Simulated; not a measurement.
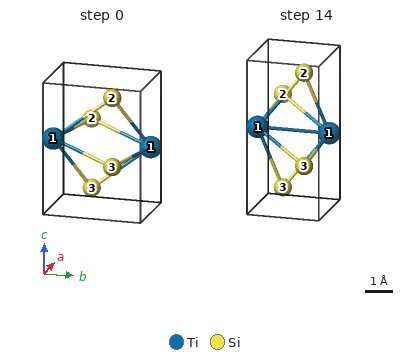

The structure of a crystal of TiSi2 (a generated structure, set up in Pmmm) before (left) and after (right) a relaxation, at one scale.

Style: ball-and-stick. Shown: the cell of the calculation, from a free direction.

The calculation used DFT PBE, scalar-relativistic, plane waves, PAW.

The input:
```yaml
crystal:
  lattice:
    - [2.6693098827, 0.0, 0.0]
    - [0.0, 3.7688005113, 0.0]
    - [0.0, 0.0, 5.1077081901]
  atoms:
    - { symbol: Ti, position: [0.5, 0.0, 0.5] }
    - { symbol: Si, position: [0.0, 0.5, 0.7627406302] }
    - { symbol: Si, position: [0.0, 0.5, 0.2372593698] }
basis:
  ecutwfc: 420
kpoints:
  mp_grid: { grid: [18, 12, 10] }
hamiltonian:
  xc: pbe
scf:
  occupations: { method: gaussian, width: 0.1 }
output:
  forces: true
  stress: true
  eigenvalues: true
  write_density: true
  write_potential: true
  elf: true
  volumetric_format: npy
relax:
  adjacent_minimum: "off"
  f_tol: 0.01
  max_steps: 80
  cell: { stress_tol: 0.05 }
```

Launched with:
```bash
dft run input.yaml --threads 1 --pin off --max-ram 2560MiB --backend cpu --events-out ev --progress --plain --runs-dir out
```

Q: What changed between the two?

A: Over 11 accepted moves (14 points after the start) the energy falls by 137 meV per atom. Largest force component: 0.021 eV/Å at the start, 0.00022 eV/Å at the end. The pressure goes from 0.06 to 0.00 GPa. The line search rejected the trial step at point 7 of the run, counted from 0. At 2 points the geometry stayed and the basis and grid were re-selected for the new cell (energy shift of 3.4 meV per atom at most each time). The largest moves relative to the cell, 0.24 Å, are those of Si2 and Si3. Si3 goes along −c. Ti stays in place. The drawn cell changes as follows: a 2.669 → 2.764 Å (+3.5 %), b 3.769 → 2.773 Å (−26.4 %), c 5.108 → 5.982 Å (+17.1 %); the volume changes by −10.8 %. Among the contacts that change: Ti1–Ti1 3.769 → 2.773 Å, Si2–Si2 3.769 → 2.773 Å, Si2–Si3 2.684 → 3.625 Å, Ti1–Ti1 (another image) 2.669 → 2.764 Å. Among the angles between lasting bonds that change: Ti1–Si3–Ti1 89.7° → 62.6°, Ti1–Si3–Ti1 119.7° → 94.4°, Ti1–Si3–Si2 120.2° → 132.8°. The space group (tolerance 0.01 Å) goes from Pmmm (No. 47) to P4/mmm (No. 123).

Cost: a run of the PBE cell relaxation behind this (3 atoms in its input) took 4.1 min of wall time on one thread of Arm Neoverse V2, with a peak memory of 0.57 GiB. The host was shared, and the program was a development build.
